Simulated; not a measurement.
# YAs: a response run at many settings

Aim: for YAs, vary one setting at a time.

Computed with an electronic-structure code (DFT PBE, scalar-relativistic, plane waves, PAW, unless a step's input says otherwise).

### 1 The structure to begin with

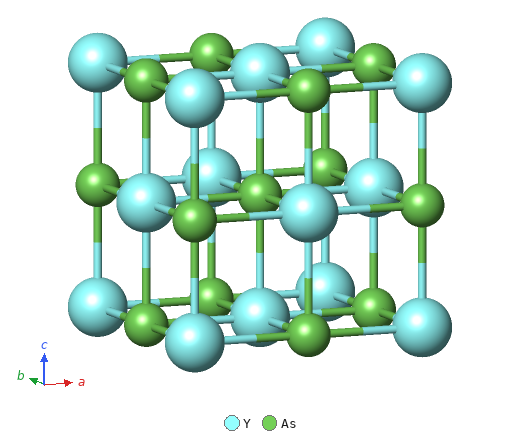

Start, viewed slightly off an axis; yttrium light teal, arsenic green. Atoms on the faces are drawn again on the opposite ones. The cell drawn here is the conventional one.

Coordinates:

```cif
data_structure
_symmetry_space_group_name_H-M 'P 1'
_symmetry_Int_Tables_number 1
_cell_length_a 4.1685
_cell_length_b 4.1685
_cell_length_c 4.1685
_cell_angle_alpha 60.000
_cell_angle_beta 60.000
_cell_angle_gamma 60.000
_cell_volume 51.22
loop_
_atom_site_label
_atom_site_type_symbol
_atom_site_fract_x
_atom_site_fract_y
_atom_site_fract_z
_atom_site_occupancy
Y1 Y 0.00000 0.00000 0.00000 1
As1 As 0.50000 0.50000 0.50000 1
```

The cell was made up by rule, so the compound may not exist in this form.

The cell is the ideal cubic rocksalt prototype; whether it is the stable structure of this composition wasn't checked.

### 2 The reference run: phonons at Γ

input.yaml

```yaml
crystal:
  lattice:
    - [0.0, 2.9476, 2.9476]
    - [2.9476, 0.0, 2.9476]
    - [2.9476, 2.9476, 0.0]
  atoms:
    - { symbol: "Y", position: [0.0, 0.0, 0.0] }
    - { symbol: As, position: [0.5, 0.5, 0.5] }
basis:
  ecutwfc: 420
kpoints:
  mp_grid: { grid: [12, 12, 12] }
hamiltonian:
  xc: pbe
scf:
  occupations: { method: fermi_dirac, width: 0.15 }
output:
  eigenvalues: true
phonons:
  method: dfpt
```

Command:

```sh
> dft run input.yaml --threads 1 --pin off --max-ram 1228MiB --backend cpu --events-out ev --progress --plain --runs-dir out
```

The program printed:

```text
Warning: RAYON_NUM_THREADS=1 ignored (pool sized by the plan → 1); use --threads N
band count auto-derived: 18 (N_el = 26.0; filled up to band 13; 17 by the electrons, moments and atoms)
Engine: dft, x86_64-unknown-linux-gnu
Pseudopotentials: kind: paw
Pseudopotential: Y, paw, valence charge 11, recommended cutoff 420 eV (normal), Y.paw
Pseudopotential: As, paw, valence charge 15, recommended cutoff 420 eV (normal), As.paw
Functional definition: PBE
  parameter kappa = 0.804
  parameter beta = 0.06672455060314922
  exchange = pbe_x(kappa = kappa, mu = beta*pi^2/3)
  correlation = pbe_c(beta = beta)
Crystal: 2 atoms, lattice volume = 51.220 Å³
Basis set: ecut = 420 eV, 965 PW (Γ), exchange–correlation on 60×60×60 points (8 copies of the dense FFT grid, shifted against one another)
Bands: 18, of which v1, the nominal top of the filled ones, is band 13 counted from 1 (12 counted from 0)
Symmetry: 48 space group operations
k-points: 163 of 1728 (irreducible under 8 space group operations, time reversal used)
Non-local potential: Y, projectors of the file, l = 0: 3, l = 1: 2, l = 2: 2, l = 3: 1
Non-local potential: As, projectors of the file, l = 0: 2, l = 1: 2, l = 2: 3, l = 3: 1
PAW form: soft (Blöchl's): semilocal exchange-correlation on the pseudo side does not see the compensation charge
PAW one-centre angular grid: Y, 590 points (default); XC on 64 Gauss nodes
PAW one-centre angular grid: As, 590 points (default); XC on 64 Gauss nodes
Initial density: superposition of atomic densities (neutral atoms: chi_scale 0, normalization atom), corrected by the library's trained network
Initial wavefunctions: pseudopotential atomic-orbital guess
Functional: x = pbe(κ = 0.804, μ = 0.2195149727645171), c = pbe(β = 0.06672455060314922)
SCF iter   1: F=—  HF=-8707.939432 eV  |F-HF|=—  |Δ(HF+E_count)|=         —  Δρ=6.01e-4  dr2=1.52e-4  ethr=1.77e-3  ⟨swp⟩=5.8  Hψ=13703  notcnv=0
preconditioner: auto → Kerker (q_TF=auto, 2.437 Å⁻¹)  [metal: Δε(μ)=0.062 eV  Ē_g=7.563 eV  σ=0.150 eV  W_gap=0.10  n_scr=14 (ndim 8)  ℏωp=14.7 eV  f_vac=0.000  D(μ)=0.24/eV (n_scr^D=0)]
SCF iter   2: F=—  HF=-8707.938866 eV  |F-HF|=—  |Δ(HF+E_count)|=   5.66e-4  Δρ=3.29e-4  dr2=3.40e-5  ethr=5.85e-7  ⟨swp⟩=2.5  Hψ=6473  notcnv=0
SCF iter   3: F=—  HF=-8707.938888 eV  |F-HF|=—  |Δ(HF+E_count)|=   2.23e-5  Δρ=1.59e-4  dr2=9.67e-6  ethr=1.31e-7  ⟨swp⟩=2.0  Hψ=4890  notcnv=0
SCF iter   4: F=—  HF=-8707.938893 eV  |F-HF|=—  |Δ(HF+E_count)|=   4.45e-6  Δρ=4.17e-5  dr2=1.02e-6  ethr=3.72e-8  ⟨swp⟩=2.2  Hψ=4632  notcnv=0
SCF iter   5: F=—  HF=-8707.938893 eV  |F-HF|=—  |Δ(HF+E_count)|=   2.65e-7  Δρ=1.47e-5  dr2=1.32e-7  ethr=3.92e-9  ⟨swp⟩=2.9  Hψ=5187  notcnv=0
SCF iter   6: F=—  HF=-8707.938893 eV  |F-HF|=—  |Δ(HF+E_count)|=   2.31e-8  Δρ=3.19e-6  dr2=4.60e-9  ethr=5.10e-10  ⟨swp⟩=2.7  Hψ=4537  notcnv=0
SCF iter   7: F=—  HF=-8707.938893 eV  |F-HF|=—  |Δ(HF+E_count)|=   2.42e-9  Δρ=7.18e-7  dr2=2.42e-10  ethr=1.77e-11  ⟨swp⟩=2.0  Hψ=3606  notcnv=0
SCF iter   8: F=-8707.938893 eV  HF=-8707.938893 eV  |F-HF|=1.82e-12  |Δ(HF+E_count)|=  2.62e-10  Δρ=1.55e-7  dr2=7.97e-12  ethr=1.00e-12  ⟨swp⟩=4.0  Hψ=12568  notcnv=0
SCF 1 converged in 8 iterations: F = -8707.938893 eV  dr2 = 7.97e-12
DFPT response loops at Γ: preconditioner auto → Kerker (q_TF=auto, 2.437 Å⁻¹) (partly filled bands, converged f_vac=0.000); β = 1.00, the filter's whole step (`scf.mixing.beta` (0.50) is not read by the response loops under this deck's `scf.mixing.preconditioner`; to damp them name `kerker` or `kerker_dos`, under which they read `scf.mixing.beta`, and type it under 1.00, their step now; both keys bind the ground state too); Broyden in place of MSR1
SCF converged after 8 iterations
Free energy (F): -8707.938893 eV
Harris-Foulkes:  -8707.938893 eV  (|F-HF|=1.82e-12)
Internal energy: -8707.919896 eV  (E = F + TS)
E sigma→0 (E₀):  -8707.929394 eV
Entropy (-TS):   -0.018997 eV (-9.499 meV/atom)
Fermi energy:    10.027685 eV
--- Per-component energies (eV) ---
  E_band       = -336.541149
  E_kinetic    = 407.979578
  E_local      = -2385.531409  (includes V_loc(G=0)·N_el)
  E_nonlocal   = -621.294904
  E_hartree    = 1181.613835
  E_xc         = -253.466523
  E_vxc        = -279.589386  (∫ρ·V_xc dr)
  E_paw        = -4660.597336  (= ΣΔE_a)
  E_vpaw       = 178.667353  (= ΣTr[D̂ρ^β])
  E_aug_tail   = 0.000011  (compensation charges beyond the density's cutoff)
  E_ewald      = -2376.623149
  E_smearing   = -0.018997  (= −TS)
  E_closure    = 0.000000  (closes the sum)
  Σ components = -8707.938893   (vs F -8707.938893, Δ=0.00e0)
--- Band table (eV; the first three rows and the last of 163) ---
  k-point 0: bands = ["-32.5827", "-24.3966", "-24.3966", "-24.3839", "-24.3839", "-24.3839", "-12.5142", "-12.5142", "-12.5142", "-0.7923", "10.4317", "10.4317", "10.4317", "11.4055", "11.4055", "11.4055", "12.0928", "12.0928"]
  k-point 1: bands = ["-32.5821", "-24.3967", "-24.3967", "-24.3839", "-24.3838", "-24.3838", "-12.5258", "-12.5149", "-12.5149", "-0.7225", "9.7314", "10.0286", "10.0286", "11.5515", "11.5515", "11.6369", "12.5663", "12.5663"]
  k-point 2: bands = ["-32.5803", "-24.3968", "-24.3968", "-24.3838", "-24.3837", "-24.3837", "-12.5574", "-12.5170", "-12.5170", "-0.5236", "8.6157", "9.3933", "9.3933", "11.8190", "11.8444", "11.8444", "13.5425", "13.5425"]
  k-point 162: bands = ["-32.5702", "-24.3968", "-24.3955", "-24.3835", "-24.3835", "-24.3828", "-12.6087", "-12.6087", "-12.5723", "0.3099", "7.6763", "7.6763", "7.7666", "12.6834", "12.6834", "13.6051", "14.2662", "14.3983"]
--- Phonons (Γ-DFPT): 2 representative perturbations + reference, on 163 of 1728 k-points (Σ response iterations 6) ---
  k mesh reduced under 8 symmetry operations, with k and −k counted as one. Each operation leaves every solved perturbation unchanged. A smaller set is not used because it would not reduce the number of displacements times k-points to solve
  ASR residual: 2.616e-4 → 0.000e0 eV/Å²; symmetrization residual: 1.304e-5 eV/Å²
  ASR residual per site (eV/Å²): 2.62e-4 1.10e-4
  Γ frequencies (cm⁻¹): 0.00 0.00 0.00 164.41 164.41 164.41
  non-analytic LO–TO correction: not included (Born effective charges unavailable; polar crystals: no LO–TO splitting at Γ)
```

It took 23 s on 1 thread of Intel Xeon 6975P-C (Granite Rapids), shared host; peak memory 0.72 GiB.

Optical levels at the zone centre, without the three acoustic modes (i: imaginary):

```tsv
cm⁻¹	meV	modes
164	20.4	3
```

### 3 Changed: at most 2 SCF cycles

Edit input.yaml of step 2 so:

```diff
@@ -16,2 +16,3 @@
   occupations: { method: fermi_dirac, width: 0.15 }
+  max_iter: 2
 output:
```

Command:

```sh
> dft run input.yaml --threads 1 --pin off --max-ram 1228MiB --backend cpu --events-out ev --progress --plain --runs-dir out
```

The program printed:

```text
Warning: RAYON_NUM_THREADS=1 ignored (pool sized by the plan → 1); use --threads N
band count auto-derived: 18 (N_el = 26.0; filled up to band 13; 17 by the electrons, moments and atoms)
[... 9 set-up lines as earlier in the session ...]
Crystal: 2 atoms, lattice volume = 51.220 Å³
Basis set: ecut = 420 eV, 965 PW (Γ), exchange–correlation on 60×60×60 points (8 copies of the dense FFT grid, shifted against one another)
Bands: 18, of which v1, the nominal top of the filled ones, is band 13 counted from 1 (12 counted from 0)
[... 1 set-up line as earlier in the session ...]
k-points: 163 of 1728 (irreducible under 8 space group operations, time reversal used)
[... 8 set-up lines as earlier in the session ...]
SCF iter   1: F=—  HF=-8707.938827 eV  |F-HF|=—  |Δ(HF+E_count)|=         —  Δρ=5.48e-4  dr2=1.11e-4  ethr=1.77e-3  ⟨swp⟩=4.0  Hψ=28655  notcnv=0
preconditioner: auto → Kerker (q_TF=auto, 2.437 Å⁻¹)  [metal: Δε(μ)=0.062 eV  Ē_g=7.563 eV  σ=0.150 eV  W_gap=0.10  n_scr=14 (ndim 8)  ℏωp=14.7 eV  f_vac=0.000  D(μ)=0.24/eV (n_scr^D=0)]
SCF iter   2: F=—  HF=-8707.938867 eV  |F-HF|=—  |Δ(HF+E_count)|=   3.99e-5  Δρ=3.33e-4  dr2=4.00e-5  ethr=4.28e-7  ⟨swp⟩=2.0  Hψ=10318  notcnv=0
Error: did not converge after 2 iterations: dr2 = 4.00e-5 (threshold 1.00e-11), under the density mixer `msr1`, which `scf.mixing.algorithm: auto` chose by the deck's other keys (type `scf.mixing.algorithm: msr1` to keep it); raise `scf.max_iter`, which need not help a stalled SCF, or adjust the mixing (`scf.mixing`) or, under a smearing, its width (`scf.occupations.width`, in either direction: another width is another result); this SCF holds its density and magnetisation to the symmetry operations that it keeps, and cannot end on a state that breaks one of them: if the state sought breaks one, re-run with `crystal.symmetry.detect: false`, without `crystal.symmetry.time_reversal: true`, on a non-collinear deck whose state breaks time reversal, with `crystal.symmetry.time_reversal: false` beside it (there exact exchange or a DFT+U term alone can polarise the run; a magnetic state wants starting moments), where the deck allows it (that run may end on another state, and need not converge either); this run sums exchange and correlation on more points than the dense box has (`basis.xc_grid`), where a deck that converges on the dense box may not converge: try another level (where the key is left out runs that use forces, runs that use the stress, dielectric runs by a finite field, finite-displacement phonons, runs of phonons.displacement_patterns under a GGA or a meta-GGA, phonons by method: dfpt, dielectric runs by the response, runs on support functions, runs on PAW files under a meta-GGA or a hybrid on one, runs at kind: all_electron or under a hybrid on a GGA, runs under a text's formulas of a gradient, and runs on PAW files that evaluate rPW86 or Becke's exchange or LYP's correlation can take a finer level, which can go by the root key accuracy; a number is taken as typed), or, where it is served, `1`, the dense box, on which forces and the stress change with where the atoms sit on the grid; a lower level also moves a field's Born charges, by the response (dielectric, § Limitations, in the input reference) or by a finite field; under a meta-GGA, try another mixer (`scf.mixing.algorithm: anderson` or `broyden`); mind that the stability of the state on which such a run converges can go unchecked at the default of `scf.lower_state_search`; see `basis.xc_grid`, Limitations; the deck sets no `scf.convergence.dr2_threshold`, so that threshold comes from the default of the ground state of a `phonons.method: dfpt` run, which is tighter than a plain SCF's — the other mixer that `auto` picks from is left to try (`scf.mixing.algorithm: broyden`); it can need more iterations, either can converge an SCF that the other leaves open, and the two can end on different states; the input reference at `scf.mixing.algorithm` says more, and from which start to try it
```

Wall time 2.6 s (1 thread of Intel Xeon 6975P-C (Granite Rapids), shared host); peak memory 0.46 GiB.

The run did not reach its result, so its numbers are not used.

### 4 Changed: collinear spin, 1 μB on the first atom

Edit input.yaml of step 3 so:

```diff
@@ -6,3 +6,3 @@
   atoms:
-    - { symbol: "Y", position: [0.0, 0.0, 0.0] }
+    - { symbol: "Y", position: [0.0, 0.0, 0.0], spin: 1.0 }
     - { symbol: As, position: [0.5, 0.5, 0.5] }
@@ -16,5 +16,7 @@
   occupations: { method: fermi_dirac, width: 0.15 }
-  max_iter: 2
 output:
   eigenvalues: true
+  populations: true
+magnetization:
+  spin_polarized: true
 phonons:
```

Command:

```sh
> dft run input.yaml --threads 1 --pin off --max-ram 1228MiB --backend cpu --events-out ev --progress --plain --runs-dir out
```

The program printed:

```text
Warning: RAYON_NUM_THREADS=1 ignored (pool sized by the plan → 1); use --threads N
band count auto-derived: 19 (N_el = 26.0; filled up to band 13; 18 by the electrons, moments and atoms)
[... 9 set-up lines as earlier in the session ...]
Crystal: 2 atoms, lattice volume = 51.220 Å³
Basis set: ecut = 420 eV, 965 PW (Γ), exchange–correlation on 60×60×60 points (8 copies of the dense FFT grid, shifted against one another)
Bands: 19, of which v1, the nominal top of the filled ones, is band 13 counted from 1 (12 counted from 0)
[... 1 set-up line as earlier in the session ...]
Space group: Fm-3m (ITA 225), of the structure as read, at distance tolerance 3.7e-5 Å
Magnetic group: BNS 225.116 (UNI 1618), of the structure as read, at distance tolerance 3.7e-5 Å
k-points: 72 of 1728
[... 5 set-up lines as earlier in the session ...]
Initial density: superposition of atomic densities (chi_scale 0.1, normalization cell, long waves kept (reshape's long-wave potential 0.00 eV rms))
Starting moments: Σ|m| = 1 μB on 1 of 2 sites
[... 2 set-up lines as earlier in the session ...]
SCF 1 converged in 9 iterations: F = -8707.938893 eV  dr2 = 2.65e-10
band count auto-derived: 18 (N_el = 26.0; filled up to band 13; 17 by the electrons, moments and atoms)
Bands: 18, of which v1, the nominal top of the filled ones, is band 13 counted from 1 (12 counted from 0)
k-points: 163 of 1728 (irreducible under 8 space group operations, time reversal used)
Initial density: read from a saved state, or passed on in memory by an earlier SCF of this step, an earlier step, the calling program or the single point that the run made first
Stability of the state it starts from, as read at its close in the collinear treatment: not read negative (Ritz values of 1 − χ₀K, real part plus size of imaginary part, from 0.94 to 1.0, by its mixing steps under the symmetry group of the SCF that read it); its run was given moments
iter 1 solved again at ethr=4.70e-8 eV; its pass at ethr=3.10e-3 eV (dr2=1.22e-5 eV) is discarded
SCF iter   1: F=—  HF=-8707.938892 eV  |F-HF|=—  |Δ(HF+E_count)|=         —  Δρ=5.11e-7 (↑5.11e-7 ↓5.11e-7)  dr2=4.25e-10  dr2_m=0.00e0  M=0.000 μB ∫|m|=0.000 μB  β_m=0.30  ethr=4.70e-8  ⟨swp⟩=3.0  Hψ=21275  notcnv=0
eigensolver tolerance schedule: the retry pair's looser diagonalisation over-reported the residual by 28709.84 of it (diagonalisation noise at 0.77 of the residual, at the tolerance the schedule requests for it); recorded, not acted on — ethr = c·dr2/N_el stays at c = 1.0e-1
preconditioner: auto → Kerker (q_TF=auto, 2.437 Å⁻¹)  [metal: Δε(μ)=0.022 eV  Ē_g=7.562 eV  σ=0.150 eV  W_gap=0.04  n_scr=14 (ndim 8)  ℏωp=14.7 eV  f_vac=0.000  D(μ)=0.24/eV (n_scr^D=0)]
spin=Collinear: Kerker preconditioning applied to the charge; magnetization (m = ρ↑ − ρ↓) channel mixes plain (no charge-response kernel on spin).
SCF iter   2: F=—  HF=-8707.938893 eV  |F-HF|=—  |Δ(HF+E_count)|=   7.33e-7  Δρ=3.63e-7 (↑3.63e-7 ↓3.63e-7)  dr2=1.46e-10  dr2_m=0.00e0  M=0.000 μB ∫|m|=0.000 μB  β_m=0.47  ethr=1.64e-12  ⟨swp⟩=2.9  Hψ=5634  notcnv=0
SCF iter   3: F=—  HF=-8707.938893 eV  |F-HF|=—  |Δ(HF+E_count)|=  1.60e-10  Δρ=1.82e-7 (↑1.82e-7 ↓1.82e-7)  dr2=4.05e-11  dr2_m=0.00e0  M=0.000 μB ∫|m|=0.000 μB  β_m=0.56  ethr=1.00e-12  ⟨swp⟩=1.4  Hψ=3138  notcnv=0
SCF iter   4: F=-8707.938893 eV  HF=-8707.938893 eV  |F-HF|=1.82e-12  |Δ(HF+E_count)|=  6.73e-11  Δρ=6.50e-8 (↑6.50e-8 ↓6.50e-8)  dr2=6.30e-12  dr2_m=0.00e0  M=0.000 μB ∫|m|=0.000 μB  ethr=1.00e-12  ⟨swp⟩=4.0  Hψ=11299  notcnv=0
SCF 2 converged in 4 iterations: F = -8707.938893 eV  dr2 = 6.30e-12
DFPT response loops at Γ: preconditioner auto → Kerker (q_TF=auto, 2.437 Å⁻¹) (partly filled bands, converged f_vac=0.000); β = 1.00, the filter's whole step (`scf.mixing.beta` (0.30) is not read by the response loops under this deck's `scf.mixing.preconditioner`; to damp them name `kerker` or `kerker_dos`, under which they read `scf.mixing.beta`, and type it under 1.00, their step now; both keys bind the ground state too); Broyden in place of MSR1
the response loops of the zone centre start from zero, take more passes and end by a threshold: the memory limit or budget leaves too little room for the subspace of the ground state's own states beside the solves, or none could be made (phonons.method)
SCF converged after 4 iterations
Magnetization: 0.0000 μB (13.0000 up, 13.0000 down)
Absolute magnetization: 0.0000 μB (∫|ρ↑−ρ↓|)
Spin contamination: 0.0000 ħ² per cell (⟨S²⟩ above its minimum at these occupations)
Per-site moments (μB) at R_I (Å): [(0.0, 1.215885), (0.0, 1.215885)]
Free energy (F): -8707.938893 eV
Harris-Foulkes:  -8707.938893 eV  (|F-HF|=1.82e-12)
Internal energy: -8707.919896 eV  (E = F + TS)
E sigma→0 (E₀):  -8707.929394 eV
Entropy (-TS):   -0.018997 eV (-9.499 meV/atom)
Fermi energy:    10.027686 eV
--- Per-component energies (eV) ---
  E_band       = -336.541079
  E_kinetic    = 407.979580
  E_local      = -2385.531355  (includes V_loc(G=0)·N_el)
  E_nonlocal   = -621.294883
  E_hartree    = 1181.613777
  E_xc         = -253.466519
  E_vxc        = -279.589382  (∫ρ·V_xc dr)
  E_paw        = -4660.597358  (= ΣΔE_a)
  E_vpaw       = 178.667334  (= ΣTr[D̂ρ^β])
  E_aug_tail   = 0.000011  (compensation charges beyond the density's cutoff)
  E_ewald      = -2376.623149
  E_smearing   = -0.018997  (= −TS)
  E_closure    = 0.000000  (closes the sum)
  Σ components = -8707.938893   (vs F -8707.938893, Δ=0.00e0)
--- Band table (eV; the first three rows and the last of 326) ---
  k-point 0 ↑: bands = ["-32.5827", "-24.3966", "-24.3966", "-24.3839", "-24.3839", "-24.3839", "-12.5142", "-12.5142", "-12.5142", "-0.7923", "10.4317", "10.4317", "10.4317", "11.4055", "11.4055", "11.4055", "12.0928", "12.0928"]
  k-point 1 ↑: bands = ["-32.5821", "-24.3967", "-24.3967", "-24.3839", "-24.3838", "-24.3838", "-12.5258", "-12.5149", "-12.5149", "-0.7225", "9.7314", "10.0286", "10.0286", "11.5515", "11.5515", "11.6369", "12.5663", "12.5663"]
  k-point 2 ↑: bands = ["-32.5803", "-24.3968", "-24.3968", "-24.3838", "-24.3837", "-24.3837", "-12.5574", "-12.5170", "-12.5170", "-0.5236", "8.6157", "9.3933", "9.3933", "11.8190", "11.8444", "11.8444", "13.5425", "13.5425"]
  k-point 162 ↓: bands = ["-32.5702", "-24.3968", "-24.3955", "-24.3835", "-24.3835", "-24.3828", "-12.6087", "-12.6087", "-12.5723", "0.3099", "7.6763", "7.6763", "7.7666", "12.6834", "12.6834", "13.6051", "14.2662", "14.3983"]
--- Phonons (Γ-DFPT): 2 representative perturbations + reference, on 163 of 1728 k-points (Σ response iterations 13) ---
  k mesh reduced under 8 symmetry operations, with k and −k counted as one. Each operation leaves every solved perturbation unchanged. A smaller set is not used because it would not reduce the number of displacements times k-points to solve
  ASR residual: 1.841e-4 → 0.000e0 eV/Å²; symmetrization residual: 3.327e-5 eV/Å²
  ASR residual per site (eV/Å²): 1.84e-4 3.64e-5
  Γ frequencies (cm⁻¹): 0.00 0.00 0.00 164.42 164.42 164.42
  non-analytic LO–TO correction: not included (Born effective charges unavailable; polar crystals: no LO–TO splitting at Γ)
--- Löwdin populations: 2 sites ---
  site symbol       q [e]    m [muB]
     0      Y     10.3848     0.0000
     1     As     15.5715     0.0000
  spilling = 0.001681 (of n_electrons = 26.000000)
```

Run time: 58 s. Hardware: 1 thread of Intel Xeon 6975P-C (Granite Rapids), shared host; peak memory 0.87 GiB.

[end of part 1 of 2]
